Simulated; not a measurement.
Single-point calculation of MgO

System: MgO (F-43m, 2 atoms in the cell).
Method: DFT, PBE, all-electron LAPW, scalar-relativistic, no spin polarisation.

Its volume is 0.94 times that of the source entry. It belongs to a series of runs on one base structure; here: volume scaled by 0.9405.

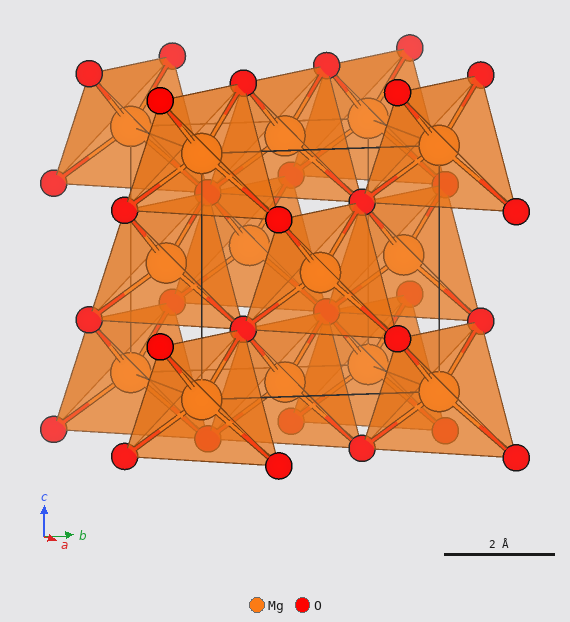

**Figure 1.** The structure (polyhedral view of the cell 4 times as large as that of the calculation, set on its symmetry axes, seen slightly off an axis; polyhedra are completed across the faces of the cell).

### Summary

| quantity | value |
| --- | --- |
| outcome | converged |
| space group (tolerance 0.01 Å) | F-43m (216) |
| electrons in bands | 18 |
| free energy | −7502.4235 eV |
| Fermi energy | 6.848 eV |
| gap on the k-point mesh | 3.82 eV |
| pressure | 7.97 GPa |
| largest force (length of the vector) | under 0.001 eV/Å |
| hardware | 1 thread of Arm Neoverse V2, 24 GiB of memory available, shared host |
| wall time | 16 s |
| peak memory | 0.32 GiB |

### Notes

The cell is under a pressure of 8.0 GPa at this level, so it is not at its volume of zero pressure.

### The input
```yaml
crystal:
  lattice:
    - [0.0, 2.2592223707, 2.2592223707]
    - [2.2592223707, 0.0, 2.2592223707]
    - [2.2592223707, 2.2592223707, 0.0]
  atoms:
    - { symbol: Mg, position: [0.0, 0.0, 0.0] }
    - { symbol: O, position: [0.25, 0.25, 0.25] }
kpoints:
  mp_grid: { grid: [13, 13, 13] }
scf:
  occupations: { method: fermi_dirac, width: 0.08 }
hamiltonian:
  xc: pbe
  pseudopotentials: { kind: all_electron, lapw: { basis_error: 0.0005 } }
output:
  forces: true
  stress: true
  eigenvalues: true
```

Command:
```bash
dft run input.yaml --threads 1 --pin off --max-ram 2048MiB --backend cpu --events-out ev --progress --plain --runs-dir out
```

### What the program printed
```
LAPW: plane waves up to 10.256 Å⁻¹, error target 5.0e-4 eV per atom; small_component_spin mean_spin; O in spheres of 0.954 Å, 8 of its electrons in bands, Dirac shells []; Mg in spheres of 1.003 Å, 10 of its electrons in bands, Dirac shells [] (how accurate: hamiltonian.pseudopotentials.lapw.basis_error, Limitations)
Engine: dft, aarch64-unknown-linux-gnu
Pseudopotentials: kind: all_electron
Pseudopotential: Mg, LAPW, valence charge 10, lapw/all_electron/scalar/gaussian/Mg, Koelling and Harmon's equation, gaussian nucleus
Pseudopotential: O, LAPW, valence charge 8, lapw/all_electron/scalar/gaussian/O, Koelling and Harmon's equation, gaussian nucleus
Functional definition: PBE
  parameter kappa = 0.804
  parameter beta = 0.06672455060314922
  exchange = pbe_x(kappa = kappa, mu = beta*pi^2/3)
  correlation = pbe_c(beta = beta)
Crystal: 2 atoms, lattice volume = 23.063 Å³
Basis set: ecut = 400.7412414123378 eV, 411 PW (Γ), exchange–correlation at level 2
Bands: 13, of which v1, the nominal top of the filled ones, is band 9 counted from 1 (8 counted from 0)
Symmetry: 24 space group operations
Space group: F-43m (ITA 216), of the structure as read, at distance tolerance 2.8e-5 Å
k-points: 84 of 2197 (time reversal used)
Non-local potential: Mg, projectors of the file, none
Non-local potential: O, projectors of the file, none
Initial density: superposition of atomic densities (chi_scale 0.1, normalization cell, long waves kept (reshape's long-wave potential 0.00 eV rms))
Initial wavefunctions: plane waves of lowest kinetic energy (no species holds an atomic orbital)
Functional: x = pbe(κ = 0.804, μ = 0.2195149727645171), c = pbe(β = 0.06672455060314922)
iter 1 solved again at ethr=2.30e-2 eV; its pass at ethr=1.00e-1 eV (dr2=4.14e0 eV) is discarded
SCF iter   1: F=—  HF=-7504.600075 eV  |F-HF|=—  |Δ(HF+E_count)|=         —  Δρ=1.20e-1  dr2=4.14e0  ethr=2.30e-2  ⟨swp⟩=2.0  Hψ=6945  notcnv=0
preconditioner: auto → none  [insulator: Δε(μ)=6.371 eV  Ē_g=19.378 eV  σ=0.080 eV  W_gap=1.00  n_scr=8 (ndim 8)  ℏωp=21.9 eV  f_vac=0.000  D(μ)=0.00/eV (n_scr^D=0)  ε∞_Penn≈2.3]
iter 2 solved again at ethr=1.37e-3 eV; its pass at ethr=2.30e-2 eV (dr2=2.47e-1 eV) is discarded
SCF iter   2: F=—  HF=-7502.959959 eV  |F-HF|=—  |Δ(HF+E_count)|=    1.64e0  Δρ=3.95e-2  dr2=2.48e-1  ethr=1.37e-3  ⟨swp⟩=2.0  Hψ=5849  notcnv=0
SCF iter   3: F=—  HF=-7502.426935 eV  |F-HF|=—  |Δ(HF+E_count)|=   5.33e-1  Δρ=1.75e-2  dr2=9.32e-2  ethr=1.37e-3  ⟨swp⟩=3.0  Hψ=3517  notcnv=0
SCF iter   4: F=—  HF=-7502.424435 eV  |F-HF|=—  |Δ(HF+E_count)|=         —  Δρ=2.81e-3  dr2=2.12e-3  ethr=5.18e-4  ⟨swp⟩=2.0  Hψ=3257  notcnv=0
the basis was enlarged: its passes take 503.4 KiB over the memory plan, 1 of 1 planned eigensolver slots
SCF iter   5: F=—  HF=-7502.423547 eV  |F-HF|=—  |Δ(HF+E_count)|=   8.89e-4  Δρ=8.79e-4  dr2=1.86e-4  ethr=1.18e-5  ⟨swp⟩=2.0  Hψ=2940  notcnv=0
SCF iter   6: F=—  HF=-7502.423471 eV  |F-HF|=—  |Δ(HF+E_count)|=   7.57e-5  Δρ=8.61e-5  dr2=1.52e-6  ethr=1.03e-6  ⟨swp⟩=2.0  Hψ=2940  notcnv=0
SCF iter   7: F=-7502.423470 eV  HF=-7502.423470 eV  |F-HF|=2.35e-8  |Δ(HF+E_count)|=   4.88e-7  Δρ=9.52e-6  dr2=1.98e-8  ethr=8.44e-9  ⟨swp⟩=3.0  Hψ=3191  notcnv=0
SCF 1 converged in 7 iterations: F = -7502.423470 eV  dr2 = 1.98e-8
```

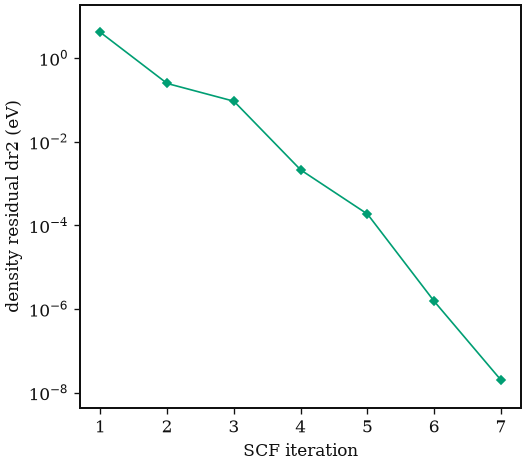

**Figure 2.** Convergence of the self-consistent field: density residual dr2 against the SCF iteration. The residual falls at every step.

```
SCF converged after 7 iterations
Free energy (F): -7502.423470 eV
Harris-Foulkes:  -7502.423470 eV  (|F-HF|=2.35e-8)
Internal energy: -7502.423470 eV  (E = F + TS)
E sigma→0 (E₀):  -7502.423470 eV
Fermi energy:    6.847553 eV
--- Per-component energies (eV) ---
  E_band       = -1329.236211
  E_kinetic    = 7509.658548
  E_xc         = -683.788316
  E_electrostatic = -14328.293702  (all electrons and nuclei)
  E_smearing   = -0.000000  (= −TS)
  E_closure    = 0.000000  (closes the sum)
  E_atoms      = -7490.792933  (free atoms, spherical and without spin; not in F)
  Σ components = -7502.423470   (vs F -7502.423470, Δ=0.00e0)
  Basis errors (estimates in eV, not in F): energy 2.4e-4 per atom: plane waves 2.1e-4 (1.3e-4 summed), levels above the bands 3.0e-81, relativity 1.3e-8, radial functions 2.3e-5, core shells 4.2e-11; eigenvalues (radial functions only) 4.2e-6; not estimated: angular momenta, meshes, grids; target (lapw.basis_error) 5.0e-4; muffin-tin radii O 0.954 Å, Mg 1.003 Å
--- Forces (eV/Å), atoms counted from 1 ---
  atom   1  Mg     0.00000000    -0.00000000     0.00000000
  atom   2  O     -0.00000000     0.00000000     0.00000000
  max |Σ_I F_I| component: 4.63e-17 eV/Å
--- Stress (GPa, compression-positive) ---
        7.965600      -0.000000      -0.000000
       -0.000000       7.965600       0.000000
       -0.000000       0.000000       7.965600
  P = ⅓ Tr σ = 7.9656 GPa (79.656 kbar)
--- Band table (eV; the first three rows and the last of 84) ---
  k-point 0: bands = ["-497.7184", "-66.6809", "-33.4279", "-33.4279", "-33.4279", "-11.2551", "4.7230", "4.7230", "4.7230", "8.5462", "21.8831", "21.8831", "21.8831"]
  k-point 1: bands = ["-497.7184", "-66.6807", "-33.4307", "-33.4283", "-33.4283", "-11.2161", "4.4226", "4.7122", "4.7122", "8.8950", "21.3065", "21.8881", "21.8881"]
  k-point 2: bands = ["-497.7184", "-66.6801", "-33.4384", "-33.4293", "-33.4293", "-11.1062", "3.7565", "4.6826", "4.6826", "9.7042", "20.0178", "21.6386", "21.6386"]
  k-point 83: bands = ["-497.7184", "-66.6761", "-33.4667", "-33.4538", "-33.4441", "-10.3055", "2.7983", "3.1380", "3.7420", "12.5546", "16.4405", "18.6844", "19.4254"]
```
